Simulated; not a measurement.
# Mending a single-point calculation on LaIr2Si2

System: LaIr2Si2 (5 atoms in the cell).
Method of the first run: DFT, scan0x, plane waves, PAW.

The structure is a cell in which some sites were substituted by a generator. Text and figures count atoms from 1; the logs count them from 0 in places.

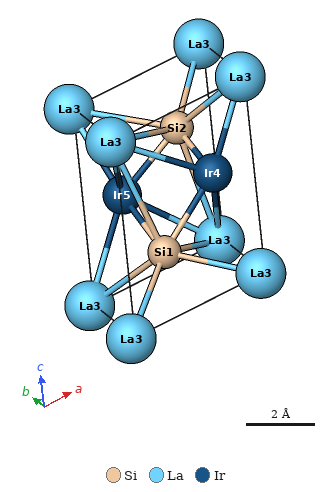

**Figure 1.** The input geometry (ball-and-stick view of the cell of the calculation, seen slightly off an axis; atoms are numbered from 1 in the order of the input).

Input file, the first run:
```yaml
crystal:
  lattice:
    - [-0.005941, 4.38008, 0.003118]
    - [4.381583, -0.005941, 0.000295]
    - [2.187479, 2.183446, -5.070231]
  atoms:
    - { symbol: Si, position: [0.383306, 0.373069, 0.244891] }
    - { symbol: Si, position: [0.630333, 0.591366, 0.759951] }
    - { symbol: La, position: [0.967002, 0.991667, 0.006849] }
    - { symbol: Ir, position: [0.764919, 0.253681, 0.541276] }
    - { symbol: Ir, position: [0.223328, 0.75255, 0.524997] }
kpoints:
  mp_grid: { grid: [5, 5, 4], shift: [0.0, 0.0, 0.0] }
magnetization:
  spin_polarized: false
scf:
  occupations: { method: tetrahedron }
  max_iter: 60
hamiltonian:
  pseudopotentials: { kind: paw }
  xc: scan0x
basis:
  ecutwfc: 420
output:
  forces: true
  stress: true
  eigenvalues: true
```

Launched with:
```bash
dft run input.yaml --threads 1 --pin off --max-ram 2560MiB --backend cpu --events-out ev --progress --plain --runs-dir out
```

Hardware: 1 thread of Arm Neoverse N1, 80 GiB of memory available, shared host.

Output (the first run):
```
Error: YAML parse error: error: line 21 column 7: hamiltonian.xc: unknown variant `scan0x`, expected one of `lda`, `lda-pw`, `pw92`, `pbe`, `pbesol`, `rpbe`, `revpbe`, `blyp`, `pbe0`, `revpbe0`, `b3lyp`, `b3lyp5`, `hse06`, `wpbeh`, `hiss`, `lc_wpbe`, `cam_b3lyp`, `hf`, `r2scan`, `r2scanh`, `r2scan0`, `r2scan50`
  --> <input>:21:7
   |
19 | hamiltonian:
20 |   pseudopotentials: { kind: paw }
21 |   xc: scan0x
   |       ^ hamiltonian.xc: unknown variant `scan0x`, expected one of `lda`, `lda-pw`, `pw92`, `pbe`, `pbesol`, `rpbe`, `revpbe`, `blyp`, `pbe0`, `revpbe0`, `b3lyp`, `b3lyp5`, `hse06`, `wpbeh`, `hiss`, `lc_wpbe`, `cam_b3lyp`, `hf`, `r2scan`, `r2scanh`, `r2scan0`, `r2scan50`
22 | basis:
23 |   ecutwfc: 420
   |
```

Q: Diagnose this run and give a change of the input that cures it.

A: The input was spoiled on purpose: an unknown functional (`hamiltonian.xc`). The program refused the input: “YAML parse error: error: line 21 column 7: hamiltonian.xc: unknown variant `scan0x`, expected one of `lda`, `lda-pw`, `pw92`, `pbe`, `pbesol`, `rpbe`, `revpbe`, `blyp`, `pbe0`, `revpbe0`, `b3lyp`, `b3lyp5`, `hse06`, `wpbeh`, `hiss`, `lc_wpbe`, `cam_b3lyp`, `hf`, `r2scan`, `r2scanh`, `r2scan0`, `r2scan50` …”

A run of the same system that converges differs from this input as follows (lines with − go, lines with + come):
```diff
-  max_iter: 60
-  xc: scan0x
+  xc: pbe
```

Output, shortened to warnings, some set-up lines, iterations and results (the second run):
```
Warning: output.forces, output.stress, relax.cell or npt_langevin: where a Kohn–Sham band that disperses or a degenerate level is filled in part under the method tetrahedron, the forces or the stress that this run publishes need not agree with its energy (scf.occupations.method in the input reference, under Limitations); prefer a smearing scheme for the forces or the stress
Basis set: ecut = 420 eV, 1921 PW (Γ), exchange–correlation on 60×60×80 points (8 copies of the dense FFT grid, shifted against one another)
Symmetry: 1 space group operations
k-points: 51 of 100 (time reversal used)
Initial density: superposition of atomic densities (neutral atoms: chi_scale 0, normalization atom), corrected by the library's trained network
[...]
SCF iter   1: F=—  HF=-31396.252425 eV  |F-HF|=—  |Δ(HF+E_count)|=         —  Δρ=3.65e-3  dr2=1.78e-2  ethr=1.77e-3  ⟨swp⟩=6.2  Hψ=6655  notcnv=0
SCF iter   2: F=—  HF=-31396.252484 eV  |F-HF|=—  |Δ(HF+E_count)|=   5.94e-5  Δρ=1.86e-3  dr2=4.48e-3  ethr=3.36e-5  ⟨swp⟩=2.9  Hψ=3235  notcnv=0  defer=90
SCF iter   3: F=—  HF=-31396.252089 eV  |F-HF|=—  |Δ(HF+E_count)|=   3.95e-4  Δρ=7.57e-4  dr2=1.29e-3  ethr=8.45e-6  ⟨swp⟩=3.2  Hψ=3139  notcnv=0  defer=90
SCF iter   4: F=—  HF=-31396.251875 eV  |F-HF|=—  |Δ(HF+E_count)|=   2.14e-4  Δρ=4.75e-4  dr2=4.94e-4  ethr=2.44e-6  ⟨swp⟩=2.3  Hψ=2412  notcnv=0  defer=90
SCF iter   5: F=—  HF=-31396.251772 eV  |F-HF|=—  |Δ(HF+E_count)|=   1.03e-4  Δρ=1.87e-4  dr2=3.39e-5  ethr=9.33e-7  ⟨swp⟩=2.4  Hψ=2284  notcnv=0  defer=90
SCF iter   6: F=—  HF=-31396.251713 eV  |F-HF|=—  |Δ(HF+E_count)|=   5.91e-5  Δρ=4.61e-5  dr2=2.78e-6  ethr=6.39e-8  ⟨swp⟩=2.7  Hψ=2837  notcnv=0  defer=90
SCF iter   7: F=—  HF=-31396.251710 eV  |F-HF|=—  |Δ(HF+E_count)|=   2.70e-6  Δρ=2.11e-5  dr2=6.63e-7  ethr=5.25e-9  ⟨swp⟩=3.0  Hψ=2691  notcnv=0  defer=90
SCF iter   8: F=-31396.251709 eV  HF=-31396.251709 eV  |F-HF|=9.15e-9  |Δ(HF+E_count)|=   9.55e-7  Δρ=3.59e-6  dr2=1.83e-8  ethr=1.89e-10  ⟨swp⟩=6.2  Hψ=7547  notcnv=0
SCF 1 converged in 8 iterations: F = -31396.251709 eV  dr2 = 1.83e-8
SCF converged after 8 iterations
Stability not checked: this state was not tested for a lower state beside it, because cold or Methfessel-Paxton smearing, or corrected tetrahedra, fill the levels in a way that the test cannot read (fill_not_monotonic; see scf.lower_state_search)
Free energy (F): -31396.251709 eV
Harris-Foulkes:  -31396.251709 eV  (|F-HF|=9.15e-9)
Internal energy: -31396.251740 eV  (E = F + TS)
E sigma→0 (E₀):  -31396.251709 eV
Entropy (-TS):   0.000031 eV (0.006 meV/atom)
Fermi energy:    14.267052 eV
--- Per-component energies (eV) ---
  E_band       = -469.154907
  E_kinetic    = 1516.359227
  E_local      = -4442.272477  (includes V_loc(G=0)·N_el)
  E_nonlocal   = 290.791799
  E_hartree    = 1769.464238
  E_xc         = -784.833337
  E_vxc        = -840.116312  (∫ρ·V_xc dr)
  E_paw        = -24888.815463  (= ΣΔE_a)
  E_vpaw       = -532.838755  (= ΣTr[D̂ρ^β])
  E_aug_tail   = 0.000135  (compensation charges beyond the density's cutoff)
  E_ewald      = -4856.945862
  E_smearing   = 0.000031  (= −TS)
  E_closure    = 0.000000  (closes the sum)
  Σ components = -31396.251709   (vs F -31396.251709, Δ=0.00e0)
--- Forces (eV/Å), atoms counted from 1 ---
  atom   1  Si     0.15325942    -0.16964478    -1.90088177
  atom   2  Si     2.02774394    -0.83661005    -0.07748109
  atom   3  La    -0.14799831     0.74776046    -0.48448836
  atom   4  Ir    -1.95369034    -1.02547738     1.73141638
  atom   5  Ir    -0.07934246     1.28396533     0.73148218
  max |Σ_I F_I| component: 4.73e-5 eV/Å
--- Stress (GPa, compression-positive) ---
      -11.669221       0.124760      -2.366204
        0.124760     -13.817312       0.244879
       -2.366204       0.244879      -4.211377
  P = ⅓ Tr σ = -9.8993 GPa (-98.993 kbar)
```

The two runs side by side:

```tsv
quantity	the first run	the second run
outcome	refused	converged
free energy per atom (eV)	–	−6279.2503
pressure (GPa)	–	−9.90
volume per atom (Å³)	–	19.47
largest force (eV/Å)	–	2.805
SCF iterations	–	8
irreducible k-points	–	51
plane waves at Γ	–	1921
```

Notes on the second run: Warnings of the run: forces and stress from tetrahedron occupations may miss the slope of the energy. Spin–orbit coupling is left out, which matters for Ir.
